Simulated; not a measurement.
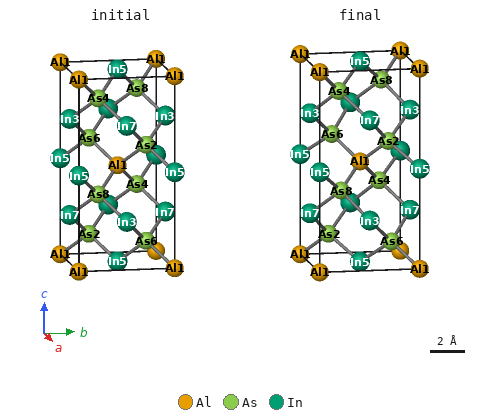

The structure of a crystal of AlIn3As4 (a generated structure, set up in I-42m) before (left) and after (right) a relaxation, at one scale.

A ball-and-stick model of the conventional cell (2 times the calculation's cell), seen slightly off an axis. Lengths and directions refer to the drawn axes.

The calculation used DFT, PBE, plane waves, PAW.

Input file:
```yaml
crystal:
  lattice:
    - [-2.907160678, 2.907160678, 5.8143213559]
    - [2.907160678, -2.907160678, 5.8143213559]
    - [2.907160678, 2.907160678, -5.8143213559]
  atoms:
    - { symbol: Al, position: [0.0, 0.0, 0.0] }
    - { symbol: As, position: [0.375, 0.375, 0.5] }
    - { symbol: In, position: [0.75, 0.25, 0.5] }
    - { symbol: As, position: [0.125, 0.625, 0.0] }
    - { symbol: In, position: [0.5, 0.5, 0.0] }
    - { symbol: As, position: [0.875, 0.875, 0.5] }
    - { symbol: In, position: [0.25, 0.75, 0.5] }
    - { symbol: As, position: [0.625, 0.125, 0.0] }
kpoints:
  mp_grid: { grid: [6, 6, 6] }
hamiltonian:
  xc: pbe
scf:
  occupations: { method: fermi_dirac, width: 0.02 }
relax:
  f_tol: 0.005
  cell: {}
```

Command:
```bash
dft run input.yaml --threads 4 --pin off --max-ram 6451MiB --backend cpu --events-out ev --progress --plain --runs-dir out
```

Q: Describe what moved and what it gained.

A: The largest moves relative to the cell, 0.13 Å, are those of As2, As4, As6 and As8. As6 goes along [2 2 −1]. Al and In stay in place. The volume changes by +13.5 %, with a = b 5.814 → 6.067 Å (+4.3 %), c 11.629 → 12.125 Å (+4.3 %). Among the contacts that change: As2–In5 2.518 → 2.684 Å, As2–In3 2.518 → 2.667 Å, Al1–As2 2.518 → 2.496 Å. Bond angles that change, for instance: As2–In5–As6 109.5° → 114.6°, In3–As6–In5 109.5° → 106.5°, Al1–As6–In3 109.5° → 112.3°. The space group stays I-42m (No. 121). After 3 accepted moves (4 points after the start) the energy has fallen by 1.051 eV per cell of the calculation. Largest force component: 0.85 eV/Å at the start, 0.0047 eV/Å at the end. The pressure goes from 9.73 to −0.03 GPa. The SCF was repeated once at an unchanged geometry on a basis and grid sized afresh for the cell, which shifted the energy by 6.5 meV per cell of the calculation at most. Cost: 13 s on 4 threads of AMD EPYC 9R45 96-Core Processor (Zen 5), with other jobs on the host, peak memory 0.86 GiB.
